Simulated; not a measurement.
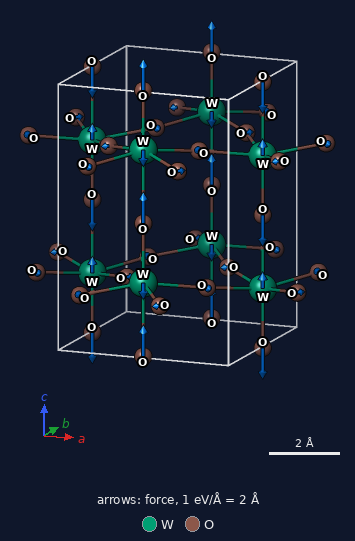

Starting geometry of solid WO$_{3}$ (a generated structure, set up in P4/ncc) with the computed forces as blue arrows. A ball-and-stick model of the cell of the calculation, seen slightly off an axis.

All numbers below come from DFT, PBE, plane-wave PAW, default files, scalar-relativistic, frozen cores. Settings: plane-wave cutoff 420 eV; k-point mesh 5 × 5 × 3; occupations fermi dirac; smearing width 0.02 eV; no spin polarisation; potentials kind: paw, frozen_core: stored; atoms relaxed in a fixed cell; force threshold 0.02 eV/Å; at most 60 steps.

### What follows when this structure is relaxed?

It isn't relaxed: the largest force vector, on O atoms, is 0.48 eV/Å. The final displacements follow the starting forces only in part (cosine between the two patterns 0.42). After 3 accepted moves (4 points after the start) the energy has fallen by 48.9 meV per cell of the calculation. The largest force component goes from 0.48 to 0.017 eV/Å. 1 step only repeated the SCF at the same geometry. The largest moves, 0.070 Å, are those of O atoms. By element the largest moves are O 0.070 Å, W 0.004 Å. The cell stays as it was. Near-neighbour distances that change, for instance: O–W 2.158 → 2.143 Å, O–W 1.747 → 1.762 Å, O–W 1.895 → 1.907 Å. Bond angles that change, for instance: W–O–W 162.7° → 158.6°. The space group stays P4/ncc (No. 130).

The run behind this (16 atoms in its input) took 5.6 s on 4 threads of AMD EPYC 9R45 (Zen 5), with a peak memory of 0.83 GiB. The command was `dft run input.yaml --threads 4 --pin off --max-ram 8192MiB --backend cpu --events-out ev --progress --plain --runs-dir out`. The host was shared, and the program was a development build.
